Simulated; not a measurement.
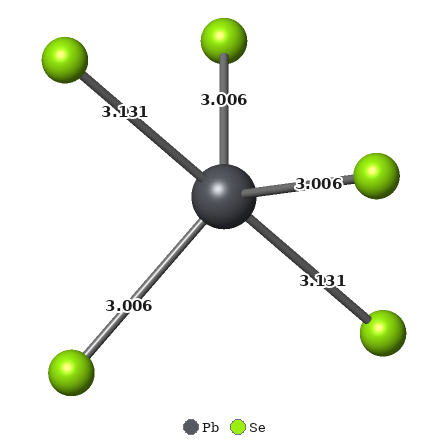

The surroundings of site Pb1 (at 0.333, 0.667, 0.250) in PbSe (P6_3/mmc), with bond lengths in Å.

Origin of the cell: the end point of a relaxation with DFT, PBE, plane waves, PAW; the starting structure was generated, so it need not be a known form of this composition.

```
Pb Se
1.0
     5.20670    0.00000    0.00000
    -2.60335    4.50914    0.00000
     0.00000    0.00000    6.26110
Pb Se
2 2
Direct
  0.33333 0.66667 0.25000
  0.66667 0.33333 0.75000
  0.66667 0.33333 0.25000
  0.33333 0.66667 0.75000
```

Bond valence s = exp((R0 − d)/b), R0 fitted to published crystal structures with b = 0.37 Å; R0 in Å: Pb2+–Se 2.655.

Question: Calculate the bond-valence sum of Pb1 from the bonds drawn.

Answer: 3 × 0.387 + 2 × 0.276 = 1.71 v.u., against a formal valence of 2: underbonded (bonds long for this ion) by 0.29.

Question: And over the whole structure?

Answer:
```tsv
site	x, y, z	formal valence	bond-valence sum	difference
Pb1	0.333, 0.667, 0.250	+2	1.71	-0.29
Se1	0.667, 0.333, 0.250	−2	1.71	-0.29
```

These sums include all anions within 5 Å. The global instability index (root mean square of the differences over all atoms) is 0.29 v.u.: above 0.2, which by the usual rule of thumb marks a strained structure, or a parameter that doesn't suit the bond. Cells relaxed with PBE tend to have slightly long bonds, which would lower such sums; a cell held at other lengths needn't follow.

Time and hardware: the PBE relaxation behind this (4 atoms in its input) took 37 s (wall time) on 2 threads (processor not recorded). The program was a development build.
